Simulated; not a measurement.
System: CaS, space group Fm-3m (No. 225) (cell built by us, not taken from a database).

Structure:
```xyz
2
Lattice="0.0000 2.8558 2.8558 2.8558 0.0000 2.8558 2.8558 2.8558 0.0000" Properties=species:S:1:pos:R:3 pbc="T T T"
Ca    0.0000    0.0000    0.0000
S     2.8558    2.8558    2.8558
```

One of the inputs:
```
crystal:
  lattice:
    - [0.0, 2.8269595913, 2.8269595913]
    - [2.8269595913, 0.0, 2.8269595913]
    - [2.8269595913, 2.8269595913, 0.0]
  atoms:
    - { symbol: Ca, position: [0.0, 0.0, 0.0] }
    - { symbol: S, position: [0.5, 0.5, 0.5] }
basis:
  ecutwfc: 420
kpoints:
  mp_grid: { grid: [8, 8, 8] }
hamiltonian:
  xc: pbe
scf:
  occupations: { method: gaussian, width: 0.02 }
output:
  forces: true
  stress: true
  eigenvalues: true
```

Command:
```bash
dft run input.yaml --threads 1 --pin off --max-ram 2560MiB --backend cpu --events-out ev --progress --plain --runs-dir out
```

Calculation: third-order Birch-Murnaghan fit to density functional energies at scaled volumes of the given relaxed cell, shape and atoms relaxed at each volume (as far as symmetry leaves them free); energies count from the fitted minimum; plane waves with PAW datasets, Γ-centred k mesh. Level: PBE, no spin polarisation.

wave cutoff 420 eV; k mesh 8×8×8; occupations Gaussian; smearing width 0.02 eV.

Describe the result: the energy above the minimum and pressure against volume. The volume takes the values 20.496, 21.195, 21.893, 22.592, 23.291, 23.990, 24.688, 25.620 Å³/atom.

A third-order Birch–Murnaghan fit gives V0 = 23.29 Å³/atom, B0 = 57 GPa and B′ = 4.1. The energy above the minimum is 74.2 meV/atom at volume 20.496 Å³/atom and 35.1 meV/atom at 25.620 Å³/atom; the lowest computed point is at volume 23.291 Å³/atom (0.0 meV/atom). The pressure falls from 9.48 GPa at volume 20.496 Å³/atom to −4.46 GPa at 25.620 Å³/atom, and changes sign near 23.29 Å³/atom.

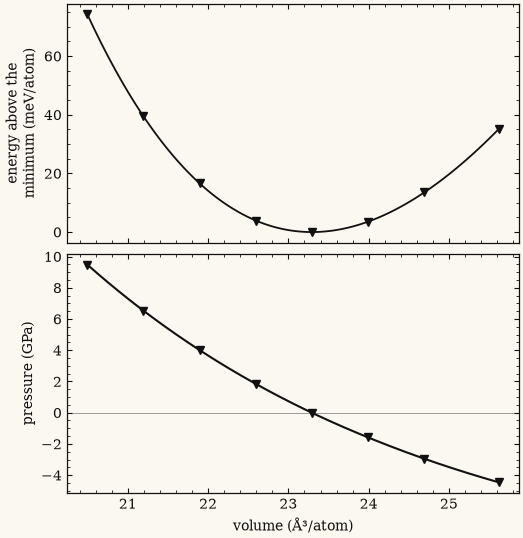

Wall-clock times with 2 atoms in the input, where recorded: PBE single point (7 runs), 0.54 to 0.59 s each; PBE cell relaxation, 1.2 s. They ran on one thread of Intel Xeon 6985P-C (Granite Rapids). This isn't a like-for-like benchmark. The hosts were shared, and the program was a development build.
